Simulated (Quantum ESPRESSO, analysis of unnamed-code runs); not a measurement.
# HfO2 (P2_1/c), nudged elastic band: V_O hop (2.8 Å) (q = 0) (Quantum ESPRESSO)

How high is the barrier when O changes place in HfO2 (P2_1/c)? The case: V_O hop (2.8 Å), charge 0, in a cell of 48 host atoms with 1 O taken out.

Method: Quantum ESPRESSO plane-wave DFT, PBEsol, GBRV 1.5 PBEsol potentials; nudged elastic band between two relaxed defect structures, in Quantum ESPRESSO 7.5.

**1. Starting point**

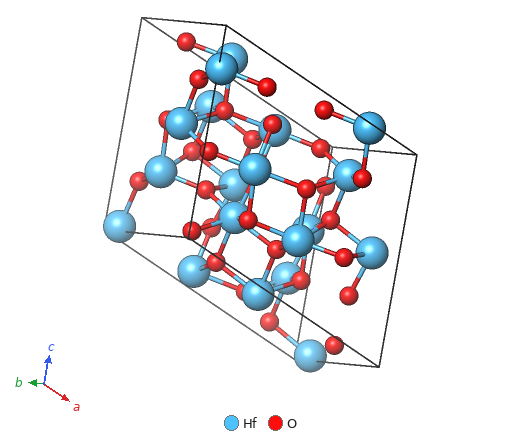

Start, viewed slightly off an axis; hafnium blue, oxygen red. Bonds to atoms that aren't drawn are left out. Some periodic images of atoms are drawn too.

The cell holds 47 atoms: 16 Hf and 31 O. Cell: a = 9.411 Å, b = 8.427 Å, c = 9.411 Å, α = 110.9°, β = 113.5°, γ = 108.4°. It derives from HfO2 (space group P2_1/c). Nearest the centre at fractional (0.582, 0.669, 0.842): O38 at 1.35 Å, Hf10 at 1.59 Å, O34 at 2.31 Å, O31 at 2.54 Å, O32 at 2.62 Å, Hf8 at 2.63 Å, Hf4 at 2.64 Å, Hf16 at 2.64 Å.

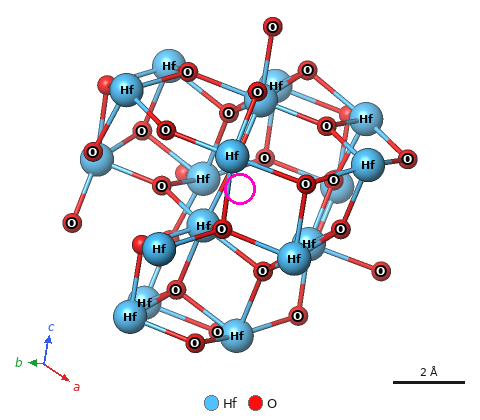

The atoms within 5 Å of the centre. A ring marks the middle of the ideal hop wherever no atom is near it.

The cell's shortest repeat is 8.4 Å.

**2. Relaxation of the start point, charge 0**

The ends come first: from an unrelaxed start the top is counted from too high an energy, and the barrier comes out too low. Small random displacements break the symmetry of the ideal sites, so that the defect can distort if it gains by it.

Contents of pw.in:

```
&CONTROL
  calculation = 'relax'
  prefix = 'pwscf'
  outdir = './tmp'
  pseudo_dir = './pseudo'
  tprnfor = .true.
  disk_io = 'low'
  nstep = 70
  forc_conv_thr = 0.00078
  etot_conv_thr = 0.0001
/
&SYSTEM
  ibrav = 0
  nat = 47
  ntyp = 2
  ecutwfc = 36
  ecutrho = 288
  nbnd = 193
  occupations = 'fixed'
  nosym = .true.
/
&ELECTRONS
  conv_thr = 5d-08
  electron_maxstep = 100
  mixing_beta = 0.5
/
&IONS
  ion_dynamics = 'bfgs'
/
ATOMIC_SPECIES
Hf   178.4900 hf_pbesol_v1.uspp.F.UPF
O     15.9990 o_pbesol_v1.2.uspp.F.UPF
CELL_PARAMETERS angstrom
  -5.9416700219    5.1632183080    5.1583953540
   4.2040263251   -5.1632183080    5.1655566081
   5.9416700219    5.1632183080   -5.1583953540
ATOMIC_POSITIONS crystal
Hf     0.0828607076    0.4903100571    0.8693646180
Hf     0.0797020459    0.9883372062    0.3643934936
Hf     0.5844084282    0.4915541547    0.3702292635
Hf     0.5855223344    0.9918887040    0.8672820142
Hf     0.3719733557    0.2576241936    0.8375144900
Hf     0.3716377794    0.7577123314    0.3387688743
Hf     0.8718611603    0.2533615921    0.3365899653
Hf     0.8727530569    0.7575715318    0.8368622624
Hf     0.4142084970    0.0041939058    0.1319216287
Hf     0.4176581380    0.5052157119    0.6294133870
Hf     0.9150641302    0.0032176899    0.6290412458
Hf     0.9177882487    0.5041033094    0.1326336507
Hf     0.1258745819    0.2406378475    0.1619763487
Hf     0.1280374866    0.7419357162    0.6600494673
Hf     0.6273286955    0.2431507350    0.6584294075
Hf     0.6266551925    0.7402540091    0.1587795772
O      0.3651648285    0.2144150034    0.5958071646
O      0.3629941193    0.7129162640    0.0916029601
O      0.8640895307    0.2130004264    0.0958426337
O      0.8628575047    0.7139120091    0.5972595581
O      0.3779111018    0.0378785288    0.8961628834
O      0.3780980652    0.5327712991    0.3935088151
O      0.8795188280    0.0349580680    0.4001772336
O      0.8780389939    0.5318234312    0.8968180592
O      0.1409367707    0.2880637681    0.4053501790
O      0.1360402806    0.7868211000    0.9071814300
O      0.6404139887    0.2845271708    0.9082823544
O      0.6398293830    0.7831765220    0.4062524982
O      0.1173269763    0.4635524776    0.0991485151
O      0.1239705204    0.9647498954    0.6042347896
O      0.6214887563    0.4624654880    0.6047972759
O      0.6216108219    0.9683364028    0.1053435347
O      0.3375320021    0.2008740207    0.2057614505
O      0.3377849421    0.7012726569    0.7041840563
O      0.8410515554    0.2043357573    0.7102037846
O      0.8418132266    0.7051116709    0.2062355230
O      0.5040594990    0.0471692818    0.3830046995
O      0.4993543562    0.5457787575    0.8827297415
O      1.0000183885    0.0455963746    0.8814233496
O      1.0047259927    0.5432532119    0.3843200775
O      0.1572755528    0.2944572419    0.7900624844
O      0.1597002024    0.7926785333    0.2886661453
O      0.6597530557    0.2904402322    0.2909110184
O     -0.0022842637    0.4588639233    0.6160949207
O     -0.0025639609    0.9576501063    0.1142311242
O      0.4971831021    0.4575784687    0.1186511193
O      0.4981002126    0.9575238890    0.6141052068
K_POINTS gamma
```

On the command line:

```
OMP_NUM_THREADS=1 mpirun -n 4 pw.x -in pw.in > pw.out
```

Log:

```text
[shortened: banners, details of potentials and solvers, and blank lines are left out]
     gamma-point specific algorithms are used
     one sub-group per band group will be used
     scalapack distributed-memory algorithm (size of sub-group:  2*  2 procs)
     bravais-lattice index     =            0
     lattice parameter (alat)  =      17.7847  a.u.
     unit-cell volume          =    3650.0307 (a.u.)^3
     number of atoms/cell      =           47
     number of atomic types    =            2
     number of electrons       =       378.00
     number of Kohn-Sham states=          193
     kinetic-energy cutoff     =      36.0000  Ry
     charge density cutoff     =     288.0000  Ry
     scf convergence threshold =      5.0E-08
     mixing beta               =       0.5000
     number of iterations used =            8  plain     mixing
     energy convergence thresh.=      1.0E-04
     force convergence thresh. =      7.8E-04
     Exchange-correlation= SLA  PW   PSX  PSC
                           (   1   4  10   8   0   0   0)
     nstep                     =           70
     crystal axes: (cart. coord. in units of alat)
               a(1) = (  -0.631338   0.548623   0.548110 )
               a(2) = (   0.446703  -0.548623   0.548871 )
               a(3) = (   0.631338   0.548623  -0.548110 )
     PseudoPot. # 1 for Hf read from file:
     hf_pbesol_v1.uspp.F.UPF
     Pseudo is Ultrasoft + core correction, Zval = 12.0
[...]
PseudoPot. # 2 for O  read from file:
     o_pbesol_v1.2.uspp.F.UPF
     Pseudo is Ultrasoft + core correction, Zval =  6.0
[...]
atomic species   valence    mass     pseudopotential
     Hf               12.00   178.49000     Hf( 1.00)
     O                 6.00    15.99900     O ( 1.00)
     No symmetry found
     site n.     atom                  positions (alat units)
         1        Hf     tau(   1) = (   0.7155729   0.2534173  -0.1619739  )
         2        Hf     tau(   2) = (   0.6212298  -0.2985835   0.3864277  )
         3        Hf     tau(   3) = (   0.0843593   0.2540582   0.3871939  )
         4        Hf     tau(   4) = (   0.6209653   0.2528689   0.3899839  )
         5        Hf     tau(   5) = (   0.4089954   0.5222142  -0.1137654  )
         6        Hf     tau(   6) = (   0.3177210  -0.0259530   0.4339024  )
         7        Hf     tau(   7) = (  -0.2247597   0.5239840   0.4324507  )
         8        Hf     tau(   8) = (   0.3157503   0.5223131   0.4354815  )
[...]
number of k points=     1
                       cart. coord. in units 2pi/alat
        k(    1) = (   0.0000000   0.0000000   0.0000000), wk =   2.0000000
     Dense  grid:   150556 G-vectors     FFT dimensions: ( 100,  90, 100)
     Smooth grid:    53237 G-vectors     FFT dimensions: (  72,  64,  72)
     Check: negative core charge=   -0.000005
     starting charge     345.9999, renormalised to     378.0000
     Self-consistent Calculation
     iteration #  1     ecut=    36.00 Ry     beta= 0.50
     total energy              =   -3540.99284269 Ry
     estimated scf accuracy    <      16.12447104 Ry
     iteration #  2     ecut=    36.00 Ry     beta= 0.50
     total energy              =   -3542.93487677 Ry
     estimated scf accuracy    <       2.22425531 Ry
     iteration #  3     ecut=    36.00 Ry     beta= 0.50
     total energy              =   -3543.25492125 Ry
     estimated scf accuracy    <       0.11168536 Ry
[...]
estimated scf accuracy    <       0.00000065 Ry
[... 156 further cycles ...]
     iteration #  5     ecut=    36.00 Ry     beta= 0.50
     total energy              =   -3543.32678688 Ry
     estimated scf accuracy    <       0.00000003 Ry
     iteration #  6     ecut=    36.00 Ry     beta= 0.50
     total energy              =   -3543.32678689 Ry
     estimated scf accuracy    <          4.3E-09 Ry
     iteration #  7     ecut=    36.00 Ry     beta= 0.50
     End of self-consistent calculation
          k = 0.0000 0.0000 0.0000 (  6643 PWs)   bands (ev):
   -49.3865 -49.3689 -49.3641 -49.3529 -49.3458 -49.3441 -49.3422 -49.3367
   -49.3335 -49.3307 -49.3293 -49.3258 -49.3229 -49.3028 -49.2326 -49.0569
   -18.5065 -18.4826 -18.4533 -18.4141 -18.4100 -18.4062 -18.3756 -18.3522
   -18.3499 -18.3422 -18.3338 -18.3287 -18.3169 -18.3062 -18.2810 -18.2519
   -18.2339 -18.2276 -18.2188 -18.2129 -18.2014 -18.1550 -18.1381 -18.1311
   -18.1107 -18.1058 -18.0952 -18.0862 -18.0625 -18.0561 -18.0364 -18.0204
   -18.0180 -18.0133 -18.0096 -17.9967 -17.9921 -17.9870 -17.9787 -17.9556
   -17.9542 -17.9352 -17.9266 -17.9071 -17.8985 -17.8871 -17.8026 -17.6782
[...]
15.4952
     highest occupied, lowest unoccupied level (ev):    13.6074   15.1544
!    total energy              =   -3543.32678689 Ry
     estimated scf accuracy    <          2.6E-10 Ry
     The total energy is the sum of the following terms:
     one-electron contribution =    -558.09476976 Ry
     hartree contribution      =     496.34361582 Ry
     xc contribution           =   -1431.50151417 Ry
     ewald contribution        =   -2050.07411878 Ry
     convergence has been achieved in   7 iterations
     Forces acting on atoms (cartesian axes, Ry/au):
     atom    1 type  1   force =    -0.00008433    0.00031464   -0.00011389
     atom    2 type  1   force =     0.00006566   -0.00020819   -0.00045175
     atom    3 type  1   force =    -0.00019828   -0.00013968   -0.00006782
     atom    4 type  1   force =    -0.00016387    0.00030739    0.00016407
     atom    5 type  1   force =    -0.00018495    0.00039845    0.00006133
     atom    6 type  1   force =     0.00023543    0.00012732    0.00018810
     atom    7 type  1   force =     0.00000973   -0.00031310    0.00007244
     atom    8 type  1   force =     0.00010909   -0.00024277    0.00034678
[...]
Total force =     0.003844     Total SCF correction =     0.000069
     Energy error            =      3.4E-05 Ry
     Gradient error          =      1.0E-03 Ry/Bohr
     number of scf cycles    =  21
     number of bfgs steps    =  20
     energy             old  =   -3543.3267532205 Ry
     energy             new  =   -3543.3267868880 Ry
     CASE: energy            _new < energy            _old
     new trust radius        =       0.0074929392 bohr
     new conv_thr            =       0.0000000005 Ry
ATOMIC_POSITIONS (crystal)
Hf               0.0825463931        0.4930905442        0.8670150856
Hf               0.0830582236        0.9911260725        0.3670501872
Hf               0.5817460843        0.4936580721        0.3670941368
Hf               0.5847081712        0.9906454746        0.8675683500
Hf               0.3749624057        0.2557385593        0.8398102938
Hf               0.3748096145        0.7562023622        0.3389696393
Hf               0.8749428762        0.2575040692        0.3403871754
Hf               0.8678175154        0.7552055333        0.8378613827
[...]
Check: negative core charge=   -0.000004
     Self-consistent Calculation
     iteration #  1     ecut=    36.00 Ry     beta= 0.50
     total energy              =   -3543.32680450 Ry
     estimated scf accuracy    <       0.00002704 Ry
     iteration #  2     ecut=    36.00 Ry     beta= 0.50
     total energy              =   -3543.32680806 Ry
     estimated scf accuracy    <       0.00000561 Ry
     iteration #  3     ecut=    36.00 Ry     beta= 0.50
     total energy              =   -3543.32680921 Ry
     estimated scf accuracy    <       0.00000097 Ry
[...]
estimated scf accuracy    <       0.00000008 Ry
     iteration #  5     ecut=    36.00 Ry     beta= 0.50
     total energy              =   -3543.32680938 Ry
     estimated scf accuracy    <       0.00000002 Ry
     iteration #  6     ecut=    36.00 Ry     beta= 0.50
     total energy              =   -3543.32680938 Ry
     estimated scf accuracy    <          2.5E-09 Ry
     iteration #  7     ecut=    36.00 Ry     beta= 0.50
     End of self-consistent calculation
          k = 0.0000 0.0000 0.0000 (  6643 PWs)   bands (ev):
   -49.3855 -49.3685 -49.3633 -49.3536 -49.3467 -49.3432 -49.3420 -49.3358
   -49.3328 -49.3297 -49.3288 -49.3254 -49.3229 -49.3037 -49.2334 -49.0582
   -18.5063 -18.4823 -18.4531 -18.4139 -18.4099 -18.4061 -18.3755 -18.3519
   -18.3496 -18.3420 -18.3336 -18.3284 -18.3168 -18.3061 -18.2809 -18.2517
   -18.2337 -18.2274 -18.2186 -18.2127 -18.2011 -18.1550 -18.1375 -18.1311
   -18.1101 -18.1057 -18.0949 -18.0861 -18.0622 -18.0561 -18.0362 -18.0201
   -18.0178 -18.0129 -18.0093 -17.9968 -17.9918 -17.9869 -17.9789 -17.9555
   -17.9540 -17.9351 -17.9268 -17.9074 -17.8988 -17.8878 -17.8035 -17.6791
[...]
15.4961
     highest occupied, lowest unoccupied level (ev):    13.6063   15.1533
!    total energy              =   -3543.32680938 Ry
     estimated scf accuracy    <          2.0E-10 Ry
     The total energy is the sum of the following terms:
     one-electron contribution =    -558.15262417 Ry
     hartree contribution      =     496.37339448 Ry
     xc contribution           =   -1431.50262447 Ry
     ewald contribution        =   -2050.04495522 Ry
     convergence has been achieved in   7 iterations
     Forces acting on atoms (cartesian axes, Ry/au):
     atom    1 type  1   force =     0.00012752    0.00004902   -0.00004665
     atom    2 type  1   force =     0.00031290    0.00011135   -0.00033159
     atom    3 type  1   force =    -0.00030410    0.00018397   -0.00005443
     atom    4 type  1   force =    -0.00026844    0.00010976   -0.00001536
     atom    5 type  1   force =    -0.00036992    0.00017158    0.00008983
     atom    6 type  1   force =    -0.00006400   -0.00000931   -0.00003006
     atom    7 type  1   force =     0.00000855    0.00000403   -0.00005376
     atom    8 type  1   force =     0.00001940   -0.00016021    0.00043813
[...]
Total force =     0.003116     Total SCF correction =     0.000044
     Energy error            =      2.2E-05 Ry
     Gradient error          =      7.0E-04 Ry/Bohr
     bfgs converged in  22 scf cycles and  21 bfgs steps
     (criteria: energy <  1.0E-04 Ry, force <  7.8E-04 Ry/Bohr)
     End of BFGS Geometry Optimization
     Final energy             =   -3543.3268093789 Ry
Begin final coordinates
ATOMIC_POSITIONS (crystal)
Hf               0.0825463931        0.4930905442        0.8670150856
Hf               0.0830582236        0.9911260725        0.3670501872
Hf               0.5817460843        0.4936580721        0.3670941368
Hf               0.5847081712        0.9906454746        0.8675683500
Hf               0.3749624057        0.2557385593        0.8398102938
Hf               0.3748096145        0.7562023622        0.3389696393
Hf               0.8749428762        0.2575040692        0.3403871754
Hf               0.8678175154        0.7552055333        0.8378613827
[...]
End final coordinates
   JOB DONE.
```

It took 7.4 min on 4 MPI ranks of Arm Neoverse V1, shared host; peak memory 1.4 GiB.

The steps of the relaxation:

| step | energy less that of the first step (eV) |
| --- | --- |
| 0 | 0.0000 |
| 1 | -0.2501 |
| 2 | -0.3689 |
| 3 | -0.3927 |
| 4 | -0.4100 |
| 5 | -0.4244 |
| 6 | -0.4331 |
| 7 | -0.4420 |
| 8 | -0.4522 |
| 9 | -0.4600 |
| 10 | -0.4688 |
| 11 | -0.4776 |
| 12 | -0.4835 |
| 13 | -0.4889 |
| 14 | -0.4929 |
| 15 | -0.4963 |
| 16 | -0.4986 |
| 17 | -0.5001 |
| 18 | -0.5010 |
| 19 | -0.5017 |
| 20 | -0.5022 |
| 21 | -0.5025 |

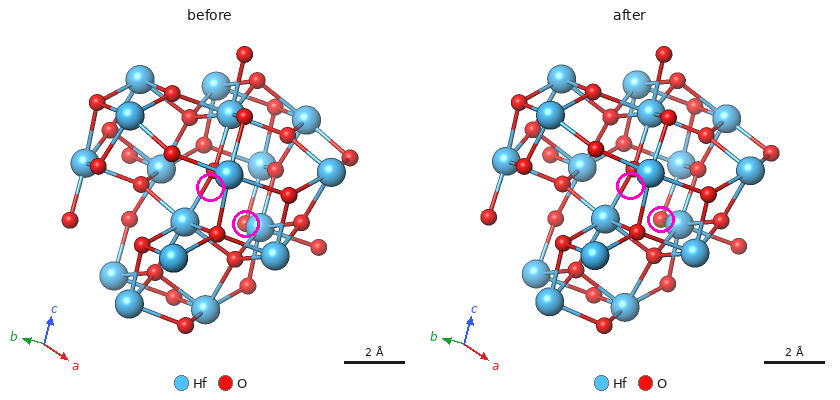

Before and after: the atoms that start within 5 Å of the centre. O39, which moves most, is ringed if it is among them. A ring with no atom in it marks the middle of the ideal hop.

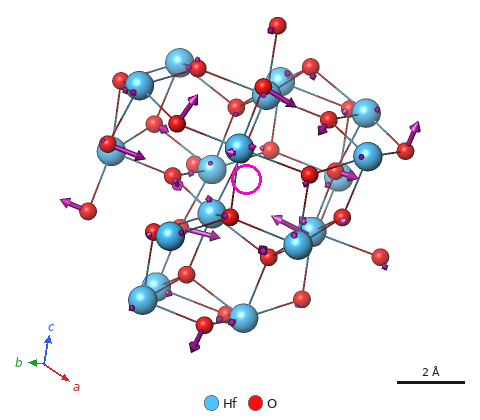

Displacements in the relaxation near the centre, exaggerated; the longest in the cell stands for 0.21 Å. A ring marks the middle of the ideal hop wherever no atom is near it.

The atoms that moved most (Å):

| atom | dx | dy | dz | length |
| --- | --- | --- | --- | --- |
| O39 | 0.090 | -0.115 | -0.151 | 0.210 |
| O35 | -0.078 | -0.137 | 0.100 | 0.187 |
| O47 | -0.081 | 0.142 | 0.052 | 0.172 |
| O44 | -0.088 | 0.122 | 0.067 | 0.165 |
| O41 | 0.055 | 0.136 | -0.075 | 0.165 |
| O46 | -0.094 | 0.092 | 0.079 | 0.154 |
| O37 | 0.066 | -0.086 | -0.108 | 0.153 |
| O33 | -0.052 | -0.106 | 0.086 | 0.146 |

Neighbours of O38 at the end:

| atom | distance (Å) |
| --- | --- |
| Hf10 | 2.009 |
| Hf16 | 2.050 |
| Hf5 | 2.128 |
| O17 | 2.524 |
| O46 | 2.556 |
| O41 | 2.773 |
| O34 | 2.786 |
| O36 | 2.827 |

This step gave:

```
highest filled level                                                                              : 13.61 eV
lowest empty level                                                                                : 15.15 eV
r.m.s. move of the farther half of the atoms                                                      : 0.07535 Å
largest move from the ideal geometry of this structure, a common shift of the far atoms taken out : 0.2177 Å
```

The relaxation gained 0.502 eV and ended with a largest force component of 0.018 eV/Å.

(Part 1 of 3 ends here.)

[Logs are printed without paths, hosts, clocks, repeated set-up lines and the standing remarks that a program may print on its own settings, such as how far it seeks lower states.]

[Hosts, paths, dates, database ids (printed as entryN), source tags and the programs' standing remarks are cut or masked in the printed files.]
